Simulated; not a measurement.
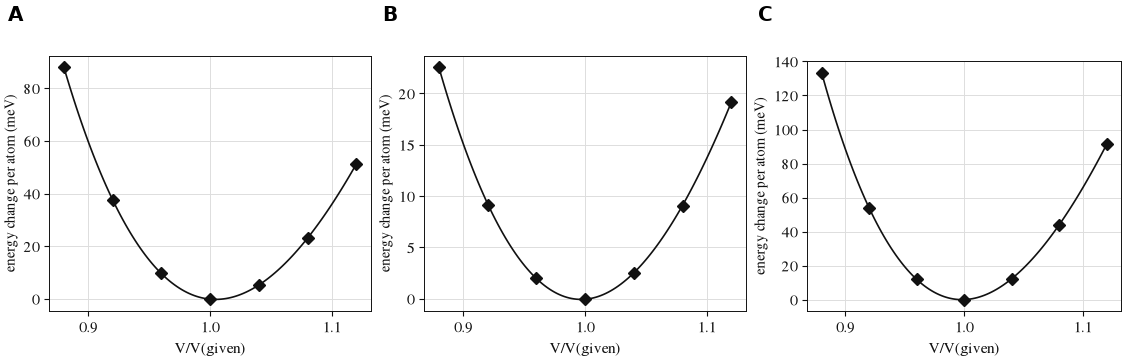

Each panel shows the energy change per atom against V/V(given) for one of these solids: Ba, Fm-3m (No. 225), 58.5 Å³/atom; Fe, Fd-3m (No. 227), 13.9 Å³/atom; P, P6_3/mmc (No. 194), 14.5 Å³/atom.

Method: plane-wave DFT, scalar-relativistic PAW made under PBE with cores redone for the functional, no dispersion; the given relaxed cell is scaled uniformly, energy at zero smearing counts from the unscaled cell, pressure at the given Fermi-Dirac smearing is positive in compression. Level: PBEsol, no spin polarisation.

Match the panels to the solids.

A is P (energy change per atom from 0.00 meV to 87.97 meV, V0 14.55 Å³/atom, B0 102 GPa); B is Ba (energy change per atom from 0.00 meV to 22.55 meV, V0 58.31 Å³/atom, B0 7.91 GPa); C is Fe (energy change per atom from 0 meV to 133 meV, V0 13.86 Å³/atom, B0 175 GPa).

For Fe, limits of the calculation: held non-magnetic: a magnetic state may lie lower.

Time and hardware: 21 timed runs behind this (PBEsol equation of state) took 0.49 to 2.4 s of wall time each (median 1 s), on 2 threads of Intel Xeon 6975P-C (Granite Rapids) or Intel Xeon Platinum 8375C (Ice Lake). The hosts were shared, so the times are rough. The program was a development build.
